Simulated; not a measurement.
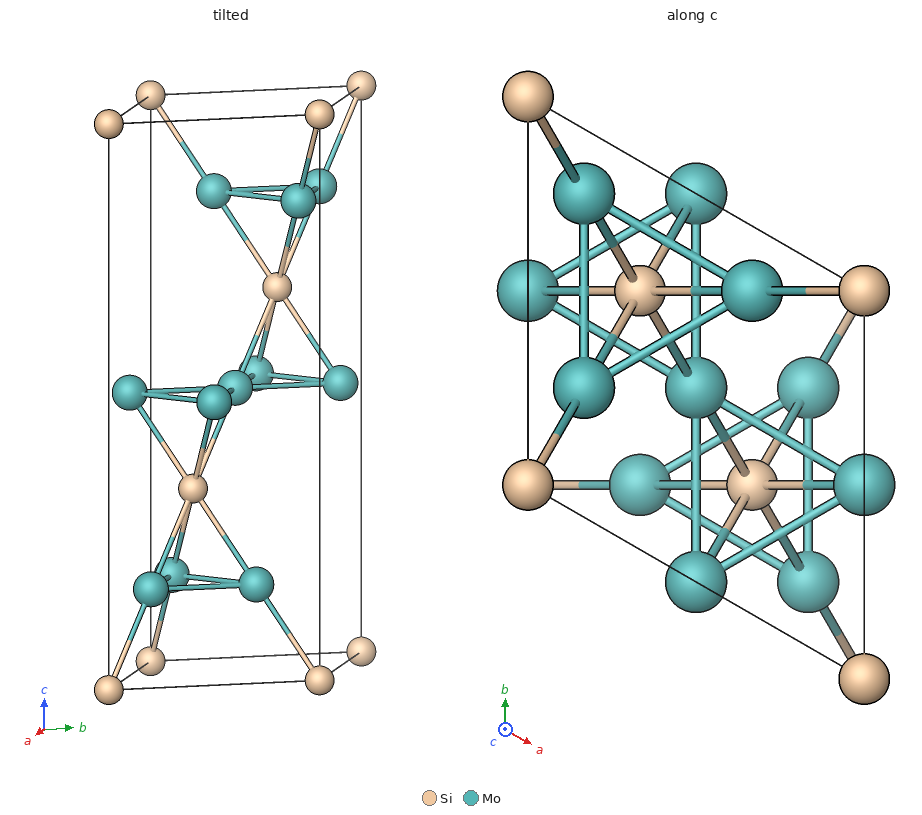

We look at a ball-and-stick model of the crystal slightly off an axis and along the c axis. The wireframe shows the conventional unit cell. Cell: a = 5.05 Å, b = 5.05 Å, c = 12.91 Å, α = 90.00°, β = 90.00°, γ = 120.00°.

Provenance: a random cell made by a generator, so it need not be a real form of the compound. Earlier steps of the study, as a rule a relaxation of our own, may have changed the cell and positions, so they can lie some per cent off the listed ones. It went into a calculation with the program.

Q: Explain the picture.

A: The formula is SiMo₃. Space group: R-3m (No. 166). Lattice: rhombohedral (trigonal R). In the cell are 3 Si, 9 Mo, which makes 3 formula units. The Si atoms are each bonded to six Mo at about 2.6 Å. Mo bonds to four Mo and two Si (about 2.5 Å to Mo, 2.6 Å to Si). The bonds build a three-dimensional framework.

Results below were computed with an electronic-structure code, DFT PBE, scalar-relativistic, plane waves, PAW; the settings were a plane-wave cutoff of 420 eV, k-points about 0.13 Å⁻¹ apart, Gaussian smearing of 0.1 eV, no spin polarisation.

Q: Is the electronic structure metallic or gapped?

A: No gap: in this calculation bands cross the Fermi level.

Q: What charge does Bader's analysis assign to each element?

A: Si -0.45 e; Mo +0.15 e.

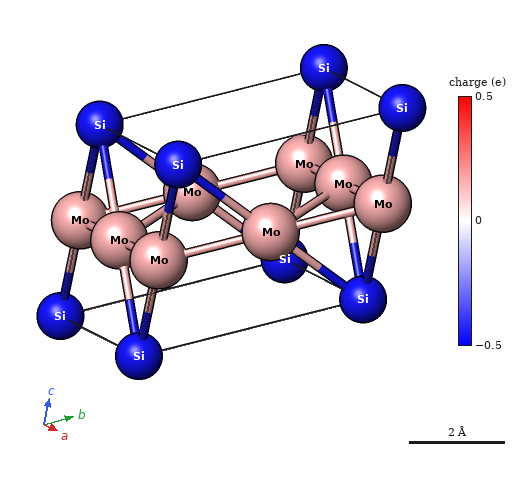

The atoms coloured by those charges. The run's cell of 4 atoms is drawn in a reduced setting, so axes and origin can differ from the first picture.

Q: Do the forces and the stress vanish for this geometry?

A: Yes. All forces vanish to within 0.01 eV/Å. The pressure is 0.0 GPa, close to zero.

Run time: the PBE single point behind this (4 atoms in its input) took 1.7 min of wall time on one thread of Arm Neoverse V1, with a peak memory of 0.88 GiB. Command: `dft run input.yaml --threads 1 --pin off --max-ram 2560MiB --backend cpu --events-out ev --progress --plain --runs-dir out`. The host was shared, so the time is rough. The program was a development build.
